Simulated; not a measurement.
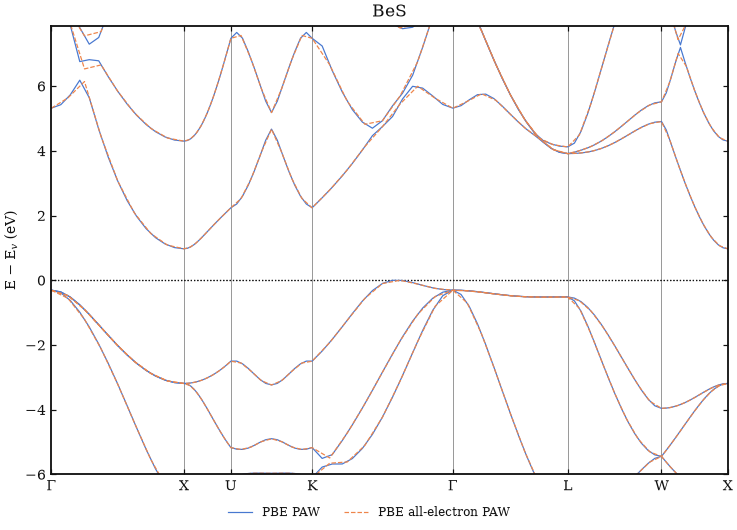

Band structures of BeS, space group Fm-3m (No. 225), 2 atoms in the cell, by two methods on the same cell. Each is counted from its own valence-band top.

What changes from one method to the other?

The gap hardly changes: PBE PAW gives a gap of 0.97 eV along the path and PBE all-electron PAW gives a gap of 0.97 eV along the path.

Settings. PBE PAW: DFT, PBE, PAW with the program's default frozen-core files, scalar-relativistic, no spin polarisation, 13×13×13 k mesh, 420 eV cutoff, Fermi-Dirac smearing of 0.08 eV. PBE all-electron PAW: DFT, PBE, all-electron PAW with datasets made for the crystal, scalar-relativistic, no spin polarisation, 13×13×13 k mesh, 240 eV cutoff.

Run times: of two timed runs behind this (inputs of 2 atoms), the shorter took 6.8 s of wall time and the longer 12 s, on one thread of Arm Neoverse V1. The hosts were shared, so the times are rough. The program was a development build.
